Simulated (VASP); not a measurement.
# Optical-spectrum calculation, with input and output: Ta (part 1 of 3)

Ta (1 atom in the cell), computed with Kohn-Sham DFT of a periodic cell, PBEsol, VASP PAW PBE potentials, recommended, no spin polarisation (VASP 6.6.1).

The structure was built on a prototype by a generator; it need not be a known phase.

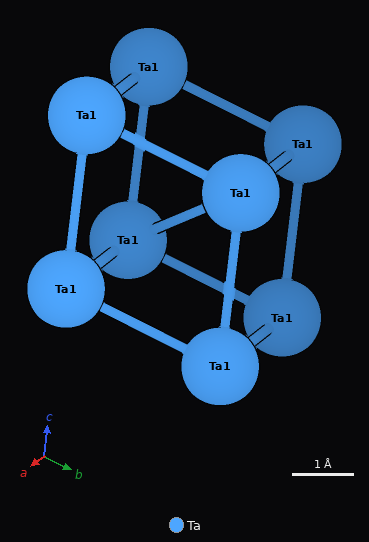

The structure (ball-and-stick view of the cell of the calculation, seen slightly off an axis; atoms are numbered from 1 in the order of the input). Near neighbours in the crystal (not all of them lie inside the picture): Ta has 8 Ta at 2.88 Å.

Summary

- outcome: converged
- space group (tolerance 0.01 Å): Im-3m (229)
- electrons treated: 11
- free energy: −12.5372 eV
- Fermi energy of the self-consistent step: 5.186 eV
- gap on the k-point mesh: none (metallic)
- pressure: −6.66 GPa
- largest force (length of the vector): under 0.001 eV/Å
- hardware: 1 thread of Intel Xeon (Sapphire Rapids), 360 GiB of memory available, shared host
- wall time: 45 s
- peak memory: 0.26 GiB

Spin–orbit coupling is left out, which matters for Ta. The cell is under a tension of 6.7 GPa at this level, so it is not at its volume of zero pressure.

INCAR
```
  PREC = Accurate
  ENCUT = 520
  EDIFF = 1E-7
  ISMEAR = 1
  SIGMA = 0.1
  LREAL = F
  LASPH = T
  NELM = 100
  ALGO = Fast
  ISIF = 2
  LWAVE = F
  LCHARG = F
  GGA = PS
  LOPTICS = T
  NEDOS = 2000
  CSHIFT = 0.1
```

KPOINTS
```
regular mesh
0
Gamma
  22 22 22
```

POSCAR
```
Ta                                      
1.0
   -1.6600000000      1.6600000000      1.6600000000
    1.6600000000     -1.6600000000      1.6600000000
    1.6600000000      1.6600000000     -1.6600000000
  Ta            
     1
Direct
     0.0000000000000000    0.0000000000000000    0.0000000000000000
```

Launch command:
```bash
cat potpaw_PBE.64/Ta_pv/POTCAR > POTCAR
mpirun -np 1 vasp_std > vasp.out
```

OSZICAR
```
N       E                     dE             d eps       ncg     rms          rms(c)
DAV:   1     0.451538759754E+02    0.45154E+02   -0.65890E+03  5904   0.117E+03
DAV:   2    -0.123728022477E+02   -0.57527E+02   -0.56551E+02  7558   0.245E+02
DAV:   3    -0.130630075427E+02   -0.69021E+00   -0.67238E+00  7051   0.267E+01
DAV:   4    -0.130681349329E+02   -0.51274E-02   -0.51140E-02  6782   0.176E+00
DAV:   5    -0.130681682131E+02   -0.33280E-04   -0.33275E-04  6601   0.124E-01    0.134E+01
RMM:   6    -0.126568343915E+02    0.41133E+00   -0.39616E-01  6026   0.653E+00    0.640E+00
RMM:   7    -0.125370287954E+02    0.11981E+00   -0.47430E-01  6485   0.653E+00    0.373E-01
RMM:   8    -0.125370287987E+02   -0.32801E-08   -0.23855E-02  6893   0.163E+00    0.437E-01
RMM:   9    -0.125373975189E+02   -0.36872E-03   -0.52143E-03  7200   0.604E-01    0.168E-01
RMM:  10    -0.125372391487E+02    0.15837E-03   -0.92218E-04  6577   0.327E-01    0.433E-02
RMM:  11    -0.125372466754E+02   -0.75267E-05   -0.98083E-05  7546   0.105E-01    0.478E-03
RMM:  12    -0.125372478339E+02   -0.11585E-05   -0.13756E-05  7688   0.314E-02    0.718E-03
RMM:  13    -0.125372485009E+02   -0.66694E-06   -0.28379E-06  7528   0.159E-02    0.938E-03
RMM:  14    -0.125372484170E+02    0.83862E-07   -0.86174E-07  5759   0.850E-03
   1 F= -.12537248E+02 E0= -.12537177E+02  d E =-.215361E-03
 imaginary and real dielectric function
```

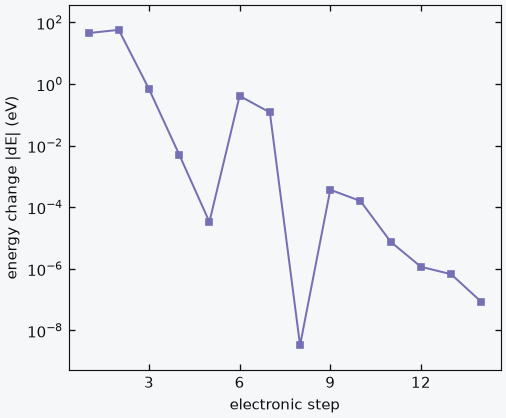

Convergence of the self-consistent field: energy change |dE| against the electronic step. It takes 14 electronic steps. The density is held fixed in the first few steps, and dE rises again when its update begins.

Parts of OUTCAR
```
PREC = Accurate
   ENCUT = 520
   EDIFF = 1E-7
   ISMEAR = 1
   LREAL = F
   LASPH = T
   NELM = 100
   ISIF = 2
   GGA = PS

 ion  position               nearest neighbor table
   1  0.000  0.000  0.000-

  LATTYP: Found a body centered cubic cell.
 ALAT       =     3.3200000000

  Lattice vectors:

 A1 = (  -1.6600000000,   1.6600000000,   1.6600000000)
 A2 = (   1.6600000000,  -1.6600000000,   1.6600000000)
 A3 = (   1.6600000000,   1.6600000000,  -1.6600000000)

Analysis of symmetry for initial positions (statically):
=====================================================================
 Subroutine PRICEL returns:
 Original cell was already a primitive cell.

 Routine SETGRP: Setting up the symmetry group for a
 body centered cubic supercell.

 Subroutine GETGRP returns: Found 48 space group operations
 (whereof 48 operations were pure point group operations)
 out of a pool of 48 trial point group operations.

The static configuration has the point symmetry O_h .

Analysis of symmetry for dynamics (positions and initial velocities):
=====================================================================
 Subroutine PRICEL returns:
 Original cell was already a primitive cell.

 Routine SETGRP: Setting up the symmetry group for a
 body centered cubic supercell.

 Subroutine GETGRP returns: Found 48 space group operations
 (whereof 48 operations were pure point group operations)
 out of a pool of 48 trial point group operations.

The dynamic configuration has the point symmetry O_h .

 Subroutine INISYM returns: Found 48 space group operations
 (whereof 48 operations are pure point group operations),
 and found     1 'primitive' translations

----------------------------------------------------------------------------------------

                                     Primitive cell

  volume of cell :      18.2972

  direct lattice vectors                    reciprocal lattice vectors
    -1.660000000  1.660000000  1.660000000     0.000000000  0.301204819  0.301204819
     1.660000000 -1.660000000  1.660000000     0.301204819  0.000000000  0.301204819
     1.660000000  1.660000000 -1.660000000     0.301204819  0.301204819  0.000000000

  length of vectors
     2.875204341  2.875204341  2.875204341     0.425967940  0.425967940  0.425967940

  position of ions in fractional coordinates (direct lattice)
     0.000000000  0.000000000  0.000000000

  ion indices of the primitive-cell ions
   primitive index   ion index
                 1           1

----------------------------------------------------------------------------------------

 KPOINTS: regular mesh

Automatic generation of k-mesh.
 Grid dimensions read from file:
 generate k-points for:   22   22   22

 Generating k-lattice:

  Cartesian coordinates                     Fractional coordinates (reciprocal lattice)
     0.000000000  0.013691128  0.013691128     0.045454545  0.000000000  0.000000000
     0.013691128  0.000000000  0.013691128     0.000000000  0.045454545  0.000000000
     0.013691128  0.013691128  0.000000000     0.000000000  0.000000000  0.045454545

  Length of vectors
     0.019362179  0.019362179  0.019362179

  Shift w.r.t. Gamma in fractional coordinates (k-lattice)
     0.000000000  0.000000000  0.000000000

 Subroutine IBZKPT returns following result:
 ===========================================

 Found    328 irreducible k-points:

 Following reciprocal coordinates:
            Coordinates               Weight
  0.000000  0.000000  0.000000      1.000000
  0.045455  0.000000  0.000000     12.000000
  0.090909  0.000000  0.000000     12.000000
  0.136364  0.000000  0.000000     12.000000
  0.181818  0.000000  0.000000     12.000000
  0.227273  0.000000  0.000000     12.000000
  0.272727  0.000000  0.000000     12.000000
  0.318182  0.000000  0.000000     12.000000
  0.363636  0.000000  0.000000     12.000000
  0.409091  0.000000  0.000000     12.000000
  0.454545  0.000000  0.000000     12.000000
  0.500000  0.000000  0.000000      6.000000
  0.045455  0.045455  0.000000     24.000000
  0.090909  0.045455  0.000000     48.000000
  0.136364  0.045455  0.000000     48.000000
  0.181818  0.045455  0.000000     48.000000
  0.227273  0.045455  0.000000     48.000000
  0.272727  0.045455  0.000000     48.000000
  0.318182  0.045455 -0.000000     48.000000
  0.363636  0.045455  0.000000     48.000000
  0.409091  0.045455 -0.000000     48.000000
  0.454545  0.045455  0.000000     48.000000
  0.090909  0.090909  0.000000     24.000000
  0.136364  0.090909  0.000000     48.000000
 [... further k-points ...]
   k-points           NKPTS =    328   k-points in BZ     NKDIM =    328   number of bands    NBANDS=      9
   number of dos      NEDOS =   2000   number of ions     NIONS =      1
   total plane-waves  NPLWV =  13824
   dimension x,y,z NGX =    24 NGY =   24 NGZ =   24
   dimension x,y,z NGXF=    48 NGYF=   48 NGZF=   48
   ions per type =               1
   NGX,Y,Z   is equivalent  to a cutoff of  13.88, 13.88, 13.88 a.u.
   NGXF,Y,Z  is equivalent  to a cutoff of  27.75, 27.75, 27.75 a.u.
 SYSTEM =  unknown system
   PREC   = accura    normal or accurate (medium, high low for compatibility)
   ISTART =      0    job   : 0-new  1-cont  2-samecut
   ICHARG =      2    charge: 1-file 2-atom 10-const
   ISPIN  =      1    spin polarized calculation?
   LNONCOLLINEAR =      F non collinear calculations
   LSORBIT =      F    spin-orbit coupling
   LASPH  =      T    aspherical Exc in radial PAW
   ENCUT  =  520.0 eV  38.22 Ry    6.18 a.u.   5.35  5.35  5.35*2*pi/ulx,y,z
   NELM   =    100;   NELMIN=  2; NELMDL= -5     # of ELM steps
   EDIFF  = 0.1E-06   stopping-criterion for ELM
   LREAL  =      F    real-space projection
   EDIFFG = 0.1E-05   stopping-criterion for IOM
   NSW    =      0    number of steps for IOM
   IBRION =     -1    ionic relax: 0-MD 1-quasi-New 2-CG
   NFREE  =      0    steps in history (QN), initial steepest desc. (CG)
   ISIF   =      2    stress and relaxation
   ISYM   =      2    0-nonsym 1-usesym 2-fastsym
   POTIM  = 0.5000    time-step for ionic-motion
   TEBEG  =    0.0;   TEEND  =   0.0 temperature during run
   PSTRESS=    0.0 pullay stress
   NELECT =      11.0000    total number of electrons
   NUPDOWN=      -1.0000    fix difference up-down
   EMIN   =  10.00;   EMAX   =-10.00  energy-range for DOS
   EFERMI =   0.00;   METHOD = LEGACY
   ISMEAR =     1;   SIGMA  =   0.10  broadening in eV -4-tet -1-fermi 0-gaus
   EFERMI_NEDOS =   21; number of points for ismear=-14 and -15
   IALGO  =     68    algorithm
   IMIX   =      4    mixing-type and parameters
     AMIX     =   0.40;   BMIX     =  1.00
     AMIX_MAG =   1.60;   BMIX_MAG =  1.00
  volume/ion in A,a.u.               =      18.30       123.48
  Fermi-wavevector in a.u.,A,eV,Ry     =   1.381691  2.611018 25.974480  1.909070
  Thomas-Fermi vector in A             =   2.506452
   LORBIT       =      0    0 simple, 1 ext, 2 COOP (PROOUT), +10 PAW based schemes
   GGA     = PS    functional components
   LHFCALC =     F    Hartree Fock is set to
   AEXX    =    0.0000 exact exchange contribution
   IVDW    =     0    specifies the selected vdW correction
   LEPSILON=     F    determine dielectric tensor
   LRPA    =     F    only Hartree local field effects (RPA)
 non-spin polarized calculation
 RMM-DIIS sequential band-by-band and
 Methfessel and Paxton  Order N= 1 SIGMA  =   0.10
  energy-cutoff  :      520.00
  volume of cell :       18.30
 maximum number of plane-waves:       531
 NGX is ok and might be reduce to    24
   NGX = 11   NGY = 11   NGZ = 11

 number of electron      11.0000000 magnetization

 Free energy of the ion-electron system (eV)
  ---------------------------------------------------
  ext. energy  EPLUGINS =         0.00000000
  ---------------------------------------------------
  free energy    TOTEN  =       -12.53724842 eV

  energy without entropy =      -12.53703306  energy(sigma->0) =      -12.53717663

 E-fermi :   5.1856     XC(G=0): -12.6484     alpha+bet :-13.0913

 val. band max:        5.1837583880   @ k =  -0.3182   0.4545   0.1364
 cond. band min:       5.1939471029   @ k =  -0.2273   0.2273   0.1818
 fundamental gap:      0.0101887149
 Fermi energy:         5.1855614205

 k-point     1 :       0.0000    0.0000    0.0000
  band No.  band energies     occupation
      1     -27.8965      2.00000
      2     -27.8965      2.00000
      3     -27.8965      2.00000
      4      -2.6730      2.00000
      5       5.9130     -0.00000
      6       5.9130     -0.00000
      7       5.9130     -0.00000
      8       9.1270      0.00000
      9       9.1270      0.00000

 k-point     2 :       0.0455    0.0000    0.0000
  band No.  band energies     occupation
      1     -27.9211      2.00000
      2     -27.9041      2.00000
      3     -27.8966      2.00000
      4      -2.5817      2.00000
      5       5.8535     -0.00000
      6       5.8974     -0.00000
      7       6.0021     -0.00000
      8       9.0275      0.00000
      9       9.1272      0.00000

 k-point     3 :       0.0909    0.0000    0.0000
  band No.  band energies     occupation
      1     -27.9927      2.00000
      2     -27.9262      2.00000
      3     -27.8969      2.00000
      4      -2.3137      2.00000
      5       5.6849     -0.00000
      6       5.8357     -0.00000
      7       6.2673     -0.00000
      8       8.7910      0.00000
      9       9.1309      0.00000

 k-point     4 :       0.1364    0.0000    0.0000
  band No.  band energies     occupation
      1     -28.1039      2.00000
      2     -27.9610      2.00000
      3     -27.8975      2.00000
      4      -1.8880      2.00000
      5       5.4332     -0.00258
      6       5.6953     -0.00000
      7       6.7033     -0.00000
      8       8.5576      0.00000
      9       9.1472      0.00000

 k-point     5 :       0.1818    0.0000    0.0000
  band No.  band energies     occupation
      1     -28.2440      2.00000
      2     -28.0053      2.00000
      3     -27.8983      2.00000
      4      -1.3384      2.00000
      5       5.1315      1.78268
      6       5.4669     -0.00051
      7       7.3006      0.00000
      8       8.4464      0.00000
      9       9.1872      0.00000

 [... the levels of 18 k-points are left out ...]

 k-point    24 :       0.1364    0.0909    0.0000
  band No.  band energies     occupation
      1     -28.2939      2.00000
      2     -28.0007      2.00000
      3     -27.9272      2.00000
      4      -1.1020      2.00000
      5       5.1080      1.96717
      6       5.2384      0.22920
      7       7.6344      0.00000
      8       8.2173      0.00000
      9       9.3828      0.00000

 [... further k-points ...]

------------------------ aborting loop because EDIFF is reached ----------------------------------------

  FORCE on cell =-STRESS in cart. coord.  units (eV):
  Direction    XX          YY          ZZ          XY          YZ          ZX
  --------------------------------------------------------------------------------------
  -------------------------------------------------------------------------------------
  Total       -0.7606260     -0.7606260     -0.7606260      0.0000000      0.0000000      0.0000000
  in kB      -66.6035673    -66.6035673    -66.6035673      0.0000000      0.0000000      0.0000000
  external PRESSURE =     -66.6035673 kB  Pullay stress =       0.0000000 kB

 VOLUME and BASIS-vectors are now :
 -----------------------------------------------------------------------------
  energy-cutoff  :      520.00
  volume of cell :       18.30
      direct lattice vectors                 reciprocal lattice vectors
    -1.660000000  1.660000000  1.660000000     0.000000000  0.301204819  0.301204819
     1.660000000 -1.660000000  1.660000000     0.301204819  0.000000000  0.301204819
     1.660000000  1.660000000 -1.660000000     0.301204819  0.301204819  0.000000000

 POSITION                                       TOTAL-FORCE (eV/Angst)
 -----------------------------------------------------------------------------------
      0.00000      0.00000      0.00000         0.000000      0.000000      0.000000
 -----------------------------------------------------------------------------------
    total drift:                                0.000000      0.000000     -0.000000

  FREE ENERGIE OF THE ION-ELECTRON SYSTEM (eV)
  ---------------------------------------------------
  free  energy   TOTEN  =       -12.5372484170 eV

  energy  without entropy=      -12.5370330559  energy(sigma->0) =      -12.53717663

 electrical conductivity sigma (Mega S m-1) (frequency dependency in vasprun.xml)
  --------------------------------------------------------------------------------------
       0.196       0.000       0.000
       0.000       0.196       0.000
       0.000      -0.000       0.196
```
